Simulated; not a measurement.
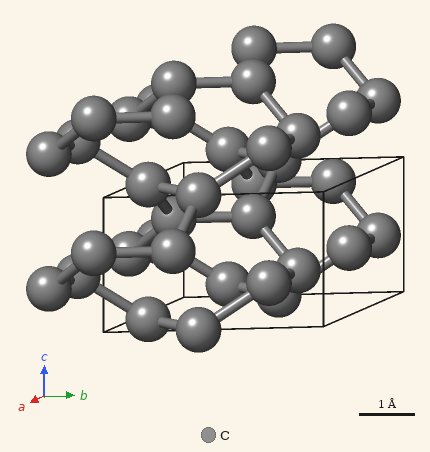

Solid C (a generated structure, set up in P6_422), before the relaxation. The picture is a ball-and-stick view of the cell of the calculation, repeated 2 × 1 × 2 with one cell outlined, seen slightly off an axis.

The calculation used an electronic-structure code, DFT PBE, scalar-relativistic, plane waves, PAW.

Input file:
```yaml
crystal:
  lattice:
    - [4.0742998918, 0.0, 0.0]
    - [-2.0371499459, 3.5284472089, 0.0]
    - [0.0, 0.0, 2.5007923425]
  atoms:
    - { symbol: C, position: [0.320120798, 0.0, 0.5] }
    - { symbol: C, position: [0.0, 0.320120798, 0.8333333333] }
    - { symbol: C, position: [0.679879202, 0.679879202, 0.1666666667] }
    - { symbol: C, position: [0.679879202, 0.0, 0.5] }
    - { symbol: C, position: [0.0, 0.679879202, 0.8333333333] }
    - { symbol: C, position: [0.320120798, 0.320120798, 0.1666666667] }
basis:
  ecutwfc: 420
kpoints:
  mp_grid: { grid: [12, 12, 14] }
hamiltonian:
  xc: pbe
scf:
  occupations: { method: gaussian, width: 0.1 }
output:
  forces: true
  stress: true
  eigenvalues: true
relax:
  adjacent_minimum: "off"
  f_tol: 0.01
  max_steps: 80
  cell: { stress_tol: 0.05 }
```

Command:
```bash
dft run input.yaml --threads 1 --pin off --max-ram 2560MiB --backend cpu --events-out ev --progress --plain --runs-dir out
```

Q: Where does the relaxation end?

A: The energy falls by 2.3 meV per cell of the calculation in 3 accepted moves (5 points after the start). The largest force component goes from 0.081 to under 0.0001 eV/Å. Pressure: −0.02 GPa at the start and 0.00 GPa at the end. The SCF was repeated twice at an unchanged geometry on a basis and grid sized afresh for the cell, which shifted the energy by 0.4 meV per cell of the calculation at most. No atom moves by more than 0.005 Å relative to the cell. Cell: a = b 4.074 → 4.083 Å (+0.2 %), c 2.501 → 2.483 Å (−0.7 %). Volume −0.3 %. The space group stays P6_422 (No. 181). Cost: 72 s on 1 thread of Arm Neoverse V1, on a shared host, peak memory 0.38 GiB.

History of the run:

```json
{"step": "0", "E − E(0), meV/atom": "0.00", "largest force component, eV/Å": "0.0813", "pressure, GPa": "-0.02", "volume, Å³/atom": "5.992", "note": ""}
{"step": "1", "E − E(0), meV/atom": "-0.40", "largest force component, eV/Å": "0.0320", "pressure, GPa": "-0.08", "volume, Å³/atom": "5.982", "note": ""}
{"step": "2", "E − E(0), meV/atom": "-0.46", "largest force component, eV/Å": "0.0047", "pressure, GPa": "0.01", "volume, Å³/atom": "5.977", "note": ""}
{"step": "3", "E − E(0), meV/atom": "-0.39", "largest force component, eV/Å": "0.0050", "pressure, GPa": "-0.01", "volume, Å³/atom": "5.977", "note": "same geometry, new basis"}
{"step": "4", "E − E(0), meV/atom": "-0.39", "largest force component, eV/Å": "0.0001", "pressure, GPa": "0.00", "volume, Å³/atom": "5.976", "note": ""}
{"step": "5", "E − E(0), meV/atom": "-0.38", "largest force component, eV/Å": "0.0000", "pressure, GPa": "0.00", "volume, Å³/atom": "5.976", "note": "same geometry, new basis"}
```

Final geometry:

```
C
1.0
     4.08344    0.00000    0.00000
    -2.04172    3.53636    0.00000
     0.00000    0.00000    2.48319
C
6
Direct
  0.32020 0.00000 0.50000
  0.00000 0.32020 0.83333
  0.67980 0.67980 0.16667
  0.67980 0.00000 0.50000
  0.00000 0.67980 0.83333
  0.32020 0.32020 0.16667
```
